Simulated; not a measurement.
**6-layer 2H-MoSSe (2H stacking) in a perpendicular field**

Aim: how the 6-layer 2H-MoSSe (2H stacking) screens a field along its normal, and what the field does to its bands. A positive field points along +c.

Main program and level: unnamed code; plane-wave DFT, PBE-D3(BJ), built-in PAW.

**1. Set-up**

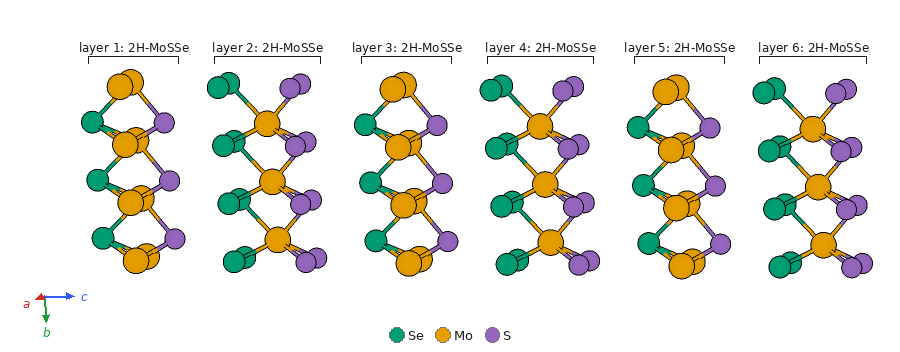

The cell as given, from the side, with the c axis across the page (selenium teal, molybdenum orange, sulfur purple). 1×3×1 cells are drawn. Bonds to atoms that aren't drawn are left out. Some periodic images of atoms are drawn too.

The cell holds 18 atoms: 6 Se, 6 Mo and 6 S. Its edges and angles: a = 3.250 Å, b = 3.250 Å, c = 102.208 Å, α = 90.0°, β = 90.0°, γ = 120.0°. Regions: layer 1: 2H-MoSSe, 3 atoms (1 Se, 1 Mo and 1 S); layer 2: 2H-MoSSe, 3 atoms (1 Se, 1 Mo and 1 S); layer 3: 2H-MoSSe, 3 atoms (1 Se, 1 Mo and 1 S); layer 4: 2H-MoSSe, 3 atoms (1 Se, 1 Mo and 1 S); layer 5: 2H-MoSSe, 3 atoms (1 Se, 1 Mo and 1 S); layer 6: 2H-MoSSe, 3 atoms (1 Se, 1 Mo and 1 S). Vacuum lies along c.

**2. Relaxation**

The starting cell is a guess, so the in-plane lattice and the atoms are relaxed first, with the slab cut off from its images along the normal.

input.yaml

```yaml
crystal:
  lattice:
    - [3.25, 0.0, 0.0]
    - [-1.625, 2.8145825623, 0.0]
    - [0.0, 0.0, 102.2084282726]
  atoms:
    - { symbol: Se, position: [0.3333333333, 0.6666666667, 0.3258048339] }
    - { symbol: Mo, position: [0.0, 0.0, 0.3434983402] }
    - { symbol: S, position: [0.3333333333, 0.6666666667, 0.3590024032] }
    - { symbol: Se, position: [0.0, 0.0, 0.3888433865] }
    - { symbol: Mo, position: [0.3333333333, 0.6666666667, 0.4065368928] }
    - { symbol: S, position: [0.0, 0.0, 0.4220409558] }
    - { symbol: Se, position: [0.3333333333, 0.6666666667, 0.4518819391] }
    - { symbol: Mo, position: [0.0, 0.0, 0.4695754453] }
    - { symbol: S, position: [0.3333333333, 0.6666666667, 0.4850795084] }
    - { symbol: Se, position: [0.0, 0.0, 0.5149204916] }
    - { symbol: Mo, position: [0.3333333333, 0.6666666667, 0.5326139979] }
    - { symbol: S, position: [0.0, 0.0, 0.5481180609] }
    - { symbol: Se, position: [0.3333333333, 0.6666666667, 0.5779590442] }
    - { symbol: Mo, position: [0.0, 0.0, 0.5956525505] }
    - { symbol: S, position: [0.3333333333, 0.6666666667, 0.6111566135] }
    - { symbol: Se, position: [0.0, 0.0, 0.6409975968] }
    - { symbol: Mo, position: [0.3333333333, 0.6666666667, 0.658691103] }
    - { symbol: S, position: [0.0, 0.0, 0.6741951661] }
  periodic: [true, true, false]
kpoints:
  mp_grid: { grid: [12, 12, 1] }
hamiltonian:
  xc: pbe
  dispersion: d3bj
scf:
  occupations: { method: fermi_dirac, width: 0.05 }
  convergence: { dr2_threshold: 1.0e-09 }
relax:
  f_tol: 0.004
  max_steps: 90
  cell: {}
output:
  write_potential: true
  write_density: true
  volumetric_format: npy
```

Started as:

```sh
dft run input.yaml --threads 4 --pin off --max-ram 16384MiB --backend cpu --events-out ev --progress --plain --runs-dir out
```

Numbers of over 12 decimals in the logs are rounded to 6 here.

Output:

```text
Warning: relax.cell: scf.convergence.dr2_threshold = 1e-9 eV is looser than the 8.65331060491e-11 eV advised for a relaxation that steers and ends on the stress (1e-10 eV for each atom of the cell: 18, times the square of relax.cell.stress_2d_tol = 0.05 N/m over 45.6 Å (the atoms' height at the walk's start and 5 Å past either face), 1.096e-2 GPa, over a crystal's default 0.05). What an SCF threshold leaves in a stress goes as its square root, and in the free energy as the threshold itself, and one threshold admits the most on a small cell: [figures from the program's tests cut] Set scf.convergence.dr2_threshold to 8.65331060491e-11 eV or tighter. [rest of the remark cut]
Engine: dft, aarch64-unknown-linux-gnu
Pseudopotentials: kind: paw
Pseudopotential: Se, paw, valence charge 16, recommended cutoff 420 eV (normal), Se.paw
Pseudopotential: Mo, paw, valence charge 14, recommended cutoff 420 eV (normal), Mo.paw
Pseudopotential: S, paw, valence charge 6, recommended cutoff 420 eV (normal), S.paw
Functional definition: PBE
  parameter kappa = 0.804
  parameter beta = 0.066725
  exchange = pbe_x(kappa = kappa, mu = beta*pi^2/3)
  correlation = pbe_c(beta = beta)
Crystal: 18 atoms, lattice volume = 934.941 Å³
Basis set: ecut = 420 eV, 18629 PW (Γ), exchange–correlation on 48×48×1440 points (8 copies of the dense FFT grid, shifted against one another)
Bands: 130, of which v1, the nominal top of the filled ones, is band 108 counted from 1 (107 counted from 0)
Symmetry: 6 space group operations
Space group: P3m1 (ITA 156), of the structure as read, at distance tolerance 9.8e-5 Å
k-points: 19 of 144 (time reversal used)
Non-local potential: Se, projectors of the file, l = 0: 2, l = 1: 2, l = 2: 3, l = 3: 1
Non-local potential: Mo, projectors of the file, l = 0: 3, l = 1: 2, l = 2: 2, l = 3: 1
Non-local potential: S, projectors of the file, l = 0: 2, l = 1: 2, l = 2: 2
PAW form: soft (Blöchl's): semilocal exchange-correlation on the pseudo side does not see the compensation charge
PAW one-centre angular grid: Se, 590 points (default); XC on 64 Gauss nodes
PAW one-centre angular grid: Mo, 590 points (default); XC on 64 Gauss nodes
PAW one-centre angular grid: S, 110 points (default); XC on 64 Gauss nodes
Initial density: superposition of atomic densities (neutral atoms: chi_scale 0, normalization atom), corrected by the library's trained network
Initial wavefunctions: pseudopotential atomic-orbital guess
Functional: x = pbe(κ = 0.804, μ = 0.219515), c = pbe(β = 0.066725)
SCF iter   1: F=—  HF=-67983.675303 eV  |F-HF|=—  |Δ(HF+E_count)|=         —  Δρ=5.07e-3  dr2=3.73e1  ethr=1.77e-3  ⟨swp⟩=10.1  Hψ=13344  notcnv=0  defer=21
preconditioner: auto → LDOS  [metal: Δε(μ)=0.015 eV  Ē_g=7.426 eV  σ=0.050 eV  W_gap=0.07  n_scr=68 (ndim 8)  ℏωp=12.6 eV  f_vac=0.619  D(μ)=5.15/eV (n_scr^D=32)  β→1.0]
SCF iter   2: F=—  HF=-67983.902283 eV  |F-HF|=—  |Δ(HF+E_count)|=   2.27e-1  Δρ=7.19e-3  dr2=2.40e0  ethr=1.77e-3  ⟨swp⟩=2.9  Hψ=3445  notcnv=0  defer=168
SCF iter   3: F=—  HF=-67983.694398 eV  |F-HF|=—  |Δ(HF+E_count)|=   2.08e-1  Δρ=3.85e-3  dr2=9.42e-1  ethr=1.11e-3  ⟨swp⟩=3.0  Hψ=3304  notcnv=0  defer=171
SCF iter   4: F=—  HF=-67983.644822 eV  |F-HF|=—  |Δ(HF+E_count)|=   4.96e-2  Δρ=2.60e-3  dr2=1.15e0  ethr=4.36e-4  ⟨swp⟩=3.8  Hψ=4184  notcnv=0  defer=189
SCF iter   5: F=—  HF=-67983.604535 eV  |F-HF|=—  |Δ(HF+E_count)|=   4.03e-2  Δρ=8.84e-4  dr2=3.12e-1  ethr=4.36e-4  ⟨swp⟩=3.4  Hψ=3496  notcnv=0  defer=188
SCF iter   6: F=—  HF=-67983.602351 eV  |F-HF|=—  |Δ(HF+E_count)|=   2.18e-3  Δρ=7.31e-4  dr2=1.54e-1  ethr=1.45e-4  ⟨swp⟩=3.0  Hψ=3282  notcnv=0  defer=177
SCF iter   7: F=—  HF=-67983.600675 eV  |F-HF|=—  |Δ(HF+E_count)|=   1.68e-3  Δρ=6.46e-4  dr2=5.00e-2  ethr=7.11e-5  ⟨swp⟩=1.9  Hψ=2562  notcnv=0  defer=176
SCF iter   8: F=—  HF=-67983.600549 eV  |F-HF|=—  |Δ(HF+E_count)|=   1.26e-4  Δρ=5.28e-4  dr2=8.90e-3  ethr=2.32e-5  ⟨swp⟩=1.9  Hψ=2689  notcnv=0  defer=176
SCF iter   9: F=—  HF=-67983.601091 eV  |F-HF|=—  |Δ(HF+E_count)|=   5.43e-4  Δρ=3.39e-4  dr2=1.73e-3  ethr=4.12e-6  ⟨swp⟩=2.5  Hψ=3185  notcnv=0  defer=173
SCF iter  10: F=—  HF=-67983.601337 eV  |F-HF|=—  |Δ(HF+E_count)|=   2.46e-4  Δρ=2.39e-4  dr2=6.65e-4  ethr=7.99e-7  ⟨swp⟩=2.6  Hψ=3704  notcnv=0  defer=168
SCF iter  11: F=—  HF=-67983.601449 eV  |F-HF|=—  |Δ(HF+E_count)|=   1.12e-4  Δρ=1.34e-4  dr2=1.62e-4  ethr=3.08e-7  ⟨swp⟩=2.9  Hψ=3458  notcnv=0  defer=168
SCF iter  12: F=—  HF=-67983.601503 eV  |F-HF|=—  |Δ(HF+E_count)|=   5.38e-5  Δρ=6.29e-5  dr2=8.09e-5  ethr=7.52e-8  ⟨swp⟩=3.0  Hψ=3805  notcnv=0  defer=168
SCF iter  13: F=—  HF=-67983.601422 eV  |F-HF|=—  |Δ(HF+E_count)|=   8.10e-5  Δρ=2.69e-5  dr2=1.06e-5  ethr=3.74e-8  ⟨swp⟩=2.7  Hψ=3491  notcnv=0  defer=165
SCF iter  14: F=—  HF=-67983.601243 eV  |F-HF|=—  |Δ(HF+E_count)|=   1.79e-4  Δρ=1.55e-5  dr2=8.32e-6  ethr=4.93e-9  ⟨swp⟩=3.3  Hψ=4287  notcnv=0  defer=162
SCF iter  15: F=—  HF=-67983.601243 eV  |F-HF|=—  |Δ(HF+E_count)|=   6.20e-8  Δρ=7.82e-6  dr2=1.21e-6  ethr=3.85e-9  ⟨swp⟩=2.7  Hψ=3302  notcnv=0  defer=162
SCF iter  16: F=—  HF=-67983.601243 eV  |F-HF|=—  |Δ(HF+E_count)|=   2.16e-7  Δρ=4.64e-6  dr2=7.58e-7  ethr=5.61e-10  ⟨swp⟩=3.3  Hψ=4466  notcnv=0  defer=159
SCF iter  17: F=—  HF=-67983.601243 eV  |F-HF|=—  |Δ(HF+E_count)|=   1.34e-9  Δρ=3.39e-6  dr2=1.26e-7  ethr=3.51e-10  ⟨swp⟩=2.8  Hψ=3385  notcnv=0  defer=159
SCF iter  18: F=—  HF=-67983.601243 eV  |F-HF|=—  |Δ(HF+E_count)|=   5.69e-8  Δρ=2.56e-6  dr2=7.23e-8  ethr=5.83e-11  ⟨swp⟩=3.1  Hψ=3696  notcnv=0  defer=159
SCF iter  19: F=—  HF=-67983.601243 eV  |F-HF|=—  |Δ(HF+E_count)|=   7.54e-8  Δρ=1.08e-6  dr2=1.65e-8  ethr=3.35e-11  ⟨swp⟩=2.7  Hψ=4045  notcnv=0  defer=159
SCF iter  20: F=—  HF=-67983.601243 eV  |F-HF|=—  |Δ(HF+E_count)|=   2.89e-8  Δρ=5.78e-7  dr2=5.57e-9  ethr=7.65e-12  ⟨swp⟩=3.1  Hψ=4171  notcnv=0  defer=159
SCF iter  21: F=—  HF=-67983.601243 eV  |F-HF|=—  |Δ(HF+E_count)|=   1.40e-8  Δρ=3.21e-7  dr2=1.41e-9  ethr=2.58e-12  ⟨swp⟩=2.9  Hψ=3765  notcnv=0  defer=159
SCF iter  22: F=-67983.601243 eV  HF=-67983.601243 eV  |F-HF|=7.92e-9  |Δ(HF+E_count)|=   6.26e-9  Δρ=1.73e-7  dr2=7.19e-10  ethr=1.00e-12  ⟨swp⟩=10.8  Hψ=16500  notcnv=0
SCF 1 converged in 22 iterations: F = -67983.601243 eV  dr2 = 7.19e-10
  greatest PAW one-centre occupation: 1.000 electrons in one spin orbital (limit 2), on the Se atom at site 9 (counted from 0), in its partial waves of l = 2
[...]
Initial wavefunctions: pseudopotential atomic-orbital guess (no wavefunctions were taken with the density)
iter 1 solved again at ethr=5.32e-7 eV; its pass at ethr=3.10e-3 eV (dr2=1.15e-3 eV) is discarded
SCF iter   1: F=—  HF=-67984.464415 eV  |F-HF|=—  |Δ(HF+E_count)|=         —  Δρ=1.91e-5  dr2=5.33e-7  ethr=5.32e-7  ⟨swp⟩=6.1  Hψ=24208  notcnv=0
eigensolver tolerance schedule: the retry pair's looser diagonalisation over-reported the residual by 2153.55 of it (diagonalisation noise at 0.59 of the residual, at the tolerance the schedule requests for it); recorded, not acted on — ethr = c·dr2/N_el stays at c = 1.0e-1
SCF iter   2: F=—  HF=-67984.464205 eV  |F-HF|=—  |Δ(HF+E_count)|=   2.11e-4  Δρ=4.30e-6  dr2=3.81e-7  ethr=2.47e-10  ⟨swp⟩=5.3  Hψ=8560  notcnv=0
SCF iter   3: F=—  HF=-67984.464205 eV  |F-HF|=—  |Δ(HF+E_count)|=   7.63e-9  Δρ=4.80e-6  dr2=9.68e-7  ethr=1.76e-10  ⟨swp⟩=3.0  Hψ=5133  notcnv=0
SCF iter   4: F=—  HF=-67984.464204 eV  |F-HF|=—  |Δ(HF+E_count)|=   1.07e-7  Δρ=1.83e-6  dr2=9.96e-8  ethr=1.76e-10  ⟨swp⟩=3.0  Hψ=4322  notcnv=0
SCF iter   5: F=—  HF=-67984.464204 eV  |F-HF|=—  |Δ(HF+E_count)|=   1.35e-8  Δρ=8.05e-7  dr2=1.36e-8  ethr=4.61e-11  ⟨swp⟩=2.9  Hψ=3738  notcnv=0
SCF iter   6: F=—  HF=-67984.464204 eV  |F-HF|=—  |Δ(HF+E_count)|=   2.26e-9  Δρ=3.75e-7  dr2=6.14e-9  ethr=6.32e-12  ⟨swp⟩=3.5  Hψ=5032  notcnv=0
SCF iter   7: F=—  HF=-67984.464204 eV  |F-HF|=—  |Δ(HF+E_count)|=   2.42e-9  Δρ=2.55e-7  dr2=3.10e-9  ethr=2.84e-12  ⟨swp⟩=3.0  Hψ=4063  notcnv=0
SCF iter   8: F=—  HF=-67984.464204 eV  |F-HF|=—  |Δ(HF+E_count)|=   2.65e-9  Δρ=1.66e-7  dr2=1.18e-9  ethr=1.43e-12  ⟨swp⟩=2.6  Hψ=3371  notcnv=0
SCF iter   9: F=-67984.464204 eV  HF=-67984.464204 eV  |F-HF|=3.27e-9  |Δ(HF+E_count)|=   1.88e-9  Δρ=7.90e-8  dr2=1.89e-10  ethr=1.00e-12  ⟨swp⟩=13.7  Hψ=17655  notcnv=0
SCF 14 converged in 9 iterations: F = -67984.464204 eV  dr2 = 1.89e-10
relax step  14: F+E_penalty+E_count = -67984.46420441 eV  Δ(F+E_penalty+E_count) = +9.766e-4 eV  max|allowed force component| = 8.115e-4 eV/Å  Δτ_max = 0.0000 Å  P = +0.006 N/m  Ω = 913.750 Å³  fix = [c, alpha, beta]  reactions: c +0.000 N/m  stress off target by 6.16e-3 N/m on what of the cell is left free  SCF on the basis re-selected at this cell (its energy is not comparable with the rows above)  (9 SCF iters)
basis re-selected at this cell: Δ(F+E_penalty+E_count) = +9.766e-4 eV, ΔP = +0.009 N/m vs the last step (what re-selecting the basis moved, of the pressure what is left beyond the Pulay correction that the steps carried, after the strain that the cell walked since its last selection, with what the two solves' SCF thresholds leave and, on support functions, any second-order correction that the steps lacked; it is no m [...]
WARN: The output density's exchange-correlation potential varies sharply where the density is thin. Do not read a vacuum level from v_tot or v_xc, or from such a field of the output density. On a cell that repeats whose density bears no net charge and no dipole along the vacuum's axis use v_es (v_loc + v_h of the components); under efield.dipole_correction with no amplitude use v_es + v_field, which holds any externa [...]
SCF converged after 9 iterations
Free energy (F): -67984.464204 eV
Harris-Foulkes:  -67984.464204 eV  (|F-HF|=3.27e-9)
Internal energy: -67984.457119 eV  (E = F + TS)
E sigma→0 (E₀):  -67984.460662 eV
Entropy (-TS):   -0.007085 eV (-0.394 meV/atom)
Fermi energy:    -4.758545 eV
--- Per-component energies (eV) ---
  E_band       = -6589.587674
  E_kinetic    = 4012.112995
  E_local      = -6277521.062685  (includes V_loc(G=0)·N_el)
  E_nonlocal   = -2546.277478
  E_hartree    = 3135771.776791
  E_xc         = -2316.716192
  E_vxc        = -2498.675266  (∫ρ·V_xc dr)
  E_paw        = -34276.918421  (= ΣΔE_a)
  E_vpaw       = 420.760553  (= ΣTr[D̂ρ^β])
  E_aug_tail   = -0.003346  (compensation charges beyond the density's cutoff)
  E_ewald      = 3108900.510429
  E_disp       = -7.879214  (pairwise vdW)
  E_smearing   = -0.007085  (= −TS)
  E_closure    = 0.000000  (closes the sum)
  Σ components = -67984.464204   (vs F -67984.464204, Δ=0.00e0)
--- Forces (eV/Å), atoms counted from 1 ---
  atom   1  Se     0.00000000     0.00000000     0.00081171
  atom   2  Mo     0.00000000     0.00000000     0.00030141
  atom   3  S      0.00000000    -0.00000000    -0.00043158
  atom   4  Se     0.00000000     0.00000000    -0.00046069
  atom   5  Mo     0.00000000     0.00000000     0.00071266
  atom   6  S     -0.00000000     0.00000000    -0.00017293
  atom   7  Se     0.00000000     0.00000000    -0.00007101
  atom   8  Mo     0.00000000     0.00000000    -0.00008955
  atom   9  S      0.00000000     0.00000000     0.00026577
  atom  10  Se     0.00000000     0.00000000    -0.00004405
  atom  11  Mo     0.00000000     0.00000000     0.00067346
  atom  12  S      0.00000000     0.00000000    -0.00073214
  atom  13  Se     0.00000000     0.00000000    -0.00062597
  atom  14  Mo     0.00000000     0.00000000     0.00073237
  atom  15  S      0.00000000     0.00000000    -0.00032658
  atom  16  Se     0.00000000     0.00000000     0.00016099
  atom  17  Mo    -0.00000000     0.00000000    -0.00009909
  atom  18  S      0.00000000     0.00000000    -0.00060073
  max |Σ_I F_I| component: 4.05e-6 eV/Å
--- 2D stress c σ (N/m, compression-positive) ---
        0.006159       0.000000      -0.000000
        0.000000       0.006159      -0.000000
       -0.000000      -0.000000       0.000000
  P = ½ c Tr σ = 0.0062 N/m
--- Band table (eV; the first three rows and the last of 19) ---
  k-point 0: bands = [... 104 lower, -5.4254, -5.2533, -5.0213, -4.6797, -3.4461, -3.4461, -3.1419, -3.1419, ... 18 higher]
  k-point 1: bands = [... 104 lower, -5.4694, -5.3206, -5.1526, -4.8328, -3.5922, -3.4514, -3.3845, -3.2650, ... 18 higher]
  k-point 2: bands = [... 104 lower, -5.8816, -5.6756, -5.4779, -5.2280, -4.1437, -3.8088, -3.6239, -3.5812, ... 18 higher]
  k-point 18: bands = [... 104 lower, -5.7901, -5.5810, -5.3639, -4.9564, -4.6131, -4.3044, -4.0853, -3.8774, ... 18 higher]
  the weakly bound empty levels are not read free of the cell's end (no_gap_told)
--- Relaxed structure (13 steps of the walk, 10 accepted, 1 SCFs on fresh bases) ---
  F+E_penalty+E_count = -67984.46420441 eV   max|allowed force component| = 8.115e-4 eV/Å   (the final SCF, on the basis selected at the relaxed cell)
  cell:  # Å, volume = 913.7505 Å³
    - [3.212959, -2.7416123996684894e-18, 0]
    - [-1.606479, 2.782504, 0]
    - [0, 0, 102.2084282726]
  atoms:
    - { symbol: Se, position: [0.333333, 0.666667, 0.332534] }
    - { symbol: Mo, position: [-1.347340976783685e-17, -2.7755575615628926e-17, 0.349287] }
    - { symbol: S, position: [0.333333, 0.666667, 0.364281] }
    - { symbol: Se, position: [-1.0294163766051596e-17, -2.7755575615628898e-17, 0.393266] }
    - { symbol: Mo, position: [0.333333, 0.666667, 0.410002] }
    - { symbol: S, position: [-6.832184360894447e-18, -2.7755575615628898e-17, 0.424976] }
    - { symbol: Se, position: [0.333333, 0.666667, 0.453926] }
    - { symbol: Mo, position: [-2.5230178017380586e-18, -2.775557561562892e-17, 0.470659] }
    - { symbol: S, position: [0.333333, 0.666667, 0.485631] }
    - { symbol: Se, position: [7.948427943988329e-19, -2.7755575615628898e-17, 0.514579] }
    - { symbol: Mo, position: [0.333333, 0.666667, 0.531312] }
    - { symbol: S, position: [4.271273697830668e-18, -2.7755575615628898e-17, 0.546283] }
    - { symbol: Se, position: [0.333333, 0.666667, 0.575230] }
    - { symbol: Mo, position: [8.584170451210494e-18, -2.7755575615628926e-17, 0.591965] }
    - { symbol: S, position: [0.333333, 0.666667, 0.606922] }
    - { symbol: Se, position: [1.219284466174843e-17, -2.7755575615628907e-17, 0.635759] }
    - { symbol: Mo, position: [0.333333, 0.666667, 0.652476] }
    - { symbol: S, position: [1.563227780965524e-17, -2.7755575615628907e-17, 0.667479] }
```

Elapsed: 57 min, on 4 threads of Arm Neoverse N1, shared host; peak memory 3.9 GiB.

Step by step:

```tsv
step	energy less that of the first step (eV)	largest force component (eV/Å)	volume (Å³)
1	0.0000	1.5090	934.94
2	0.0761	2.3380	913.05
3	-0.7746	0.3123	908.75
4	-0.8036	0.1259	918.16
5	-0.8340	0.0389	913.82
6	-0.8564	0.0515	911.75
7	-0.8583	0.0582	913.13
8	-0.8526	0.0725	914.39
9	-0.8627	0.0330	913.61
10	-0.8634	0.0733	913.79
11	-0.8639	0.0058	913.72
12	-0.8639	0.0117	913.84
13	-0.8639	0.0009	913.75
14*	-0.8630	0.0008	913.75
```

Relaxation steps marked * repeat the geometry before them on a plane-wave basis chosen anew for their cell, so energy and pressure can jump there. Relaxation steps 2, 8, 12 were tried and not accepted.

Forces are held to the 6 operations that the run works with; a distortion that breaks them can't arise in this run.

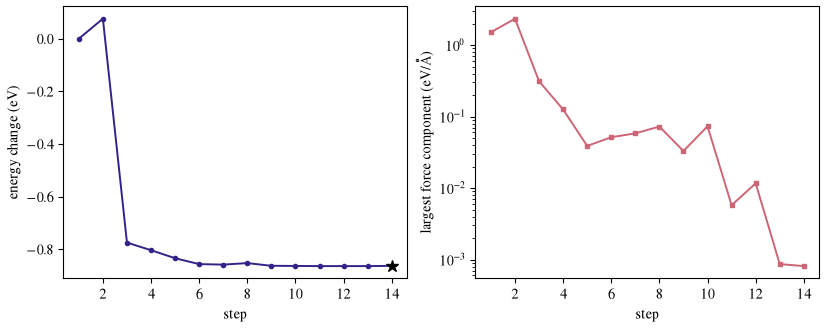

Energy and largest force along the relaxation. Stars mark steps on a basis chosen anew.

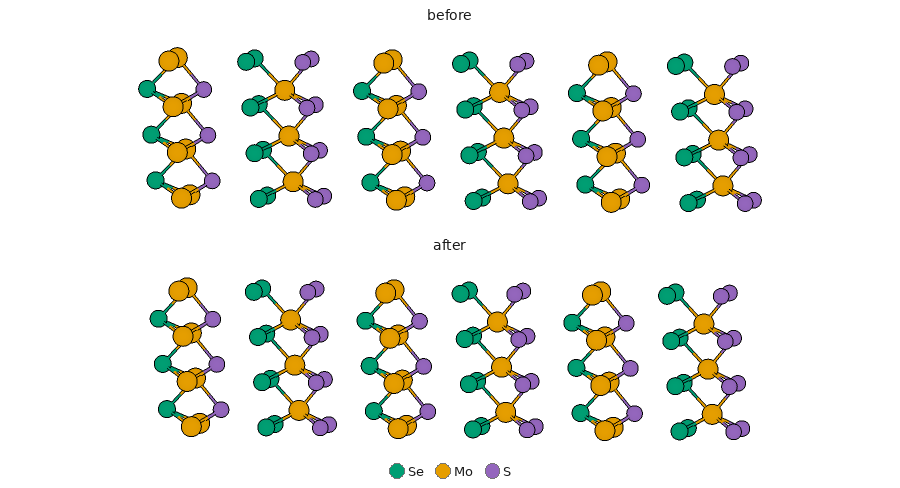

The structure before and after the relaxation, drawn at the same scale. Bonds to atoms that aren't drawn are left out.

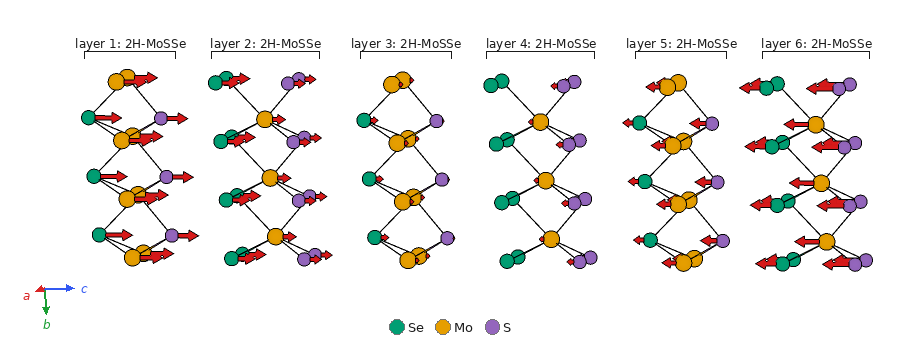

Displacements in the relaxation, exaggerated, measured against the changing cell; the longest in the cell stands for 0.69 Å. Bonds to atoms that aren't drawn are left out. 1×3×1 cells are drawn. Some periodic images of atoms are drawn too.

```tsv
cell as run	before	after	change
a (Å)	3.250	3.213	-1.1 %
b (Å)	3.250	3.213	-1.1 %
```

The atoms that moved most (Å, along periodic axes as changes of fractional coordinates times the final cell, across vacuum about the mean position):

```tsv
atom	dx	dy	dz	length
Se1	0.000	0.000	0.688	0.688
S18	0.000	0.000	-0.686	0.686
Mo17	0.000	0.000	-0.635	0.635
Mo2	0.000	0.000	0.592	0.592
S3	0.000	0.000	0.540	0.540
Se16	0.000	0.000	-0.535	0.535
Se4	0.000	0.000	0.452	0.452
S15	0.000	0.000	-0.433	0.433
```

Numbers from this step:

```yaml
energy_at_zero_smearing: -67984.4607 eV
```

The lattice constant a goes from 3.250 to 3.213 Å.

(Continued in part 2 of 3.)

[Logs are printed without paths, hosts, clocks, repeated set-up lines and the standing remarks that a program may print on its own settings, such as how far it seeks lower states.]

[Hosts, paths, dates, database ids (printed as entryN), source tags and the programs' standing remarks are cut or masked in the printed files.]

[Maps of the electrostatic potential energy from the program leave out the sawtooth potential of an applied field or a dipole correction, so their vacuum need not be flat; planar profiles and work functions include it.]
